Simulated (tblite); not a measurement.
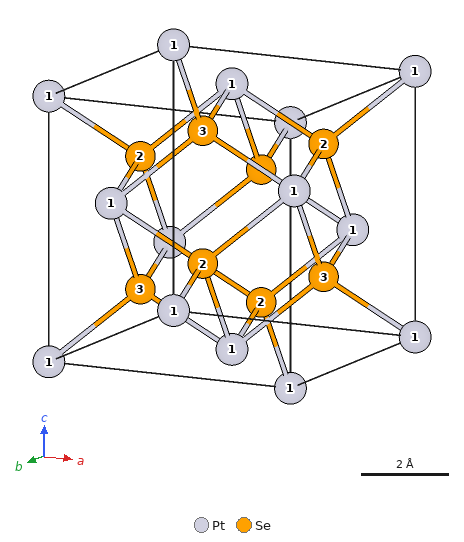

Figure 1. The structure (ball-and-stick view of the cell 4 times as large as that of the calculation, set on its symmetry axes, seen at an oblique angle; atoms are numbered from 1 in the order of the input). An atom can appear more than once, as a periodic image. Near neighbours in the periodic cell (some may lie outside the picture): Pt has 8 Se at 2.71 Å; Se has 4 Pt at 2.71 Å.

**Run report: PtSe$_{2}$, single-point calculation**

- system: PtSe$_{2}$ (Fm-3m, 3 atoms in the cell)
- method: GFN1-xTB tight binding on a periodic cluster of cells at the zone centre (tblite 0.8.0)

The structure was built on a prototype by a generator. The geometry comes from this level: r2SCAN.

### The program's output
```
------------------------------------------------------------
  cycle        total energy    energy error   density error
------------------------------------------------------------
      1     -356.2791200434  -3.5523110E+02   7.6117688E-01
      2     -357.3161299096  -1.0370099E+00   3.3899707E-01
      3     -357.9320239241  -6.1589401E-01   2.9489993E-01
      4     -358.3458122342  -4.1378831E-01   1.3323825E-02
      5     -355.5599827673   2.7858295E+00   1.3103298E-01
      6     -358.3119934806  -2.7520107E+00   2.0679890E-02
      7     -358.3081598308   3.8336497E-03   1.9033606E-02
      8     -358.3540875576  -4.5927727E-02   8.6339260E-03
      9     -358.3607509388  -6.6633812E-03   4.6843004E-03
     10     -358.3617135721  -9.6263336E-04   2.4880740E-03
     11     -358.3619814724  -2.6790022E-04   1.8817134E-03
     12     -358.3621011202  -1.1964786E-04   1.1672635E-03
     13     -358.3621593629  -5.8242650E-05   7.3756591E-04
     14     -358.3622147654  -5.5402529E-05   4.2802184E-04
     15     -358.3622147888  -2.3379243E-08   4.0169278E-04
     16     -358.3622221099  -7.3211795E-06   3.2886495E-04
     17     -358.3622307857  -8.6757911E-06   2.2018433E-04
     18     -358.3622320039  -1.2181234E-06   2.0101880E-04
     19     -358.3622379000  -5.8961035E-06   2.4374485E-05
     20     -358.3622378770   2.2930635E-08   2.5701122E-05
     21     -358.3622379466  -6.9515011E-08   1.1850897E-05
------------------------------------------------------------

 total:                                   9.257 sec
energy_per_cell -304.73541229124135
homo -8.028745983244429
lumo -8.02874594349442
stress [[-5.106204525125691, -4.35867680077081e-07, -4.357834900576312e-07], [-4.358676800789399e-07, -5.106204522368622, -4.359283542289895e-07], [-4.357834900739081e-07, -4.359283542275676e-07, -5.1062044899156325]]
charges [-0.2756610390800147, 0.1378885463679841, 0.13784674344170045]
electrons 22.0
```

This output came from the following input.

### The input
```python
import json
from ase import Atoms
from ase.build import make_supercell
from ase.units import Bohr, GPa, Hartree
from tblite.interface import Calculator

atoms = Atoms(['Pt', 'Se', 'Se'],
              cell=[[0.0, 3.13089578, 3.13089578], [3.13089578, 0.0, 3.13089578], [3.13089578, 3.13089578, 0.0]],
              scaled_positions=[[0.0, 0.0, 0.0], [0.25, 0.25, 0.25], [0.75, 0.75, 0.75]],
              pbc=True)
cluster = make_supercell(atoms, [[-2, 2, 2], [2, -2, 2], [2, 2, -2]])
calc = Calculator('GFN1-xTB', cluster.numbers, cluster.positions / Bohr, lattice=cluster.cell[:] / Bohr, periodic=cluster.pbc)
calc.set('temperature', 0.02 / Hartree)
calc.set('max-iter', 150)
res = calc.singlepoint()
levels = res.get('orbital-energies') * Hartree
nv = round(res.get('orbital-occupations').sum() / 2)
cells = len(cluster) // len(atoms)
out = {'energy_per_cell': res.get('energy') * Hartree / cells, 'homo': levels[nv - 1], 'lumo': levels[nv],
       'stress': (-res.get('virial') * Hartree / cluster.get_volume() / GPa).tolist(), 'charges': res.get('charges')[:len(atoms)].tolist(), 'electrons': 2 * nv / cells}
json.dump(out, open('results.json', 'w'))
for key, value in out.items():
    print(key, value)
```

Launched with:
```bash
python run.py
```

### Results in brief

| quantity | value |
| --- | --- |
| outcome | converged |
| space group (tolerance 0.01 Å) | Fm-3m (225) |
| electrons treated | 22 |
| total energy | −304.7354 eV |
| band gap | none (metallic) |
| pressure | −5.11 GPa |
| hardware | 1 thread of Arm Neoverse V1, 24 GiB of memory available, shared host |
| wall time | 9.9 s |
| peak memory | 0.19 GiB |
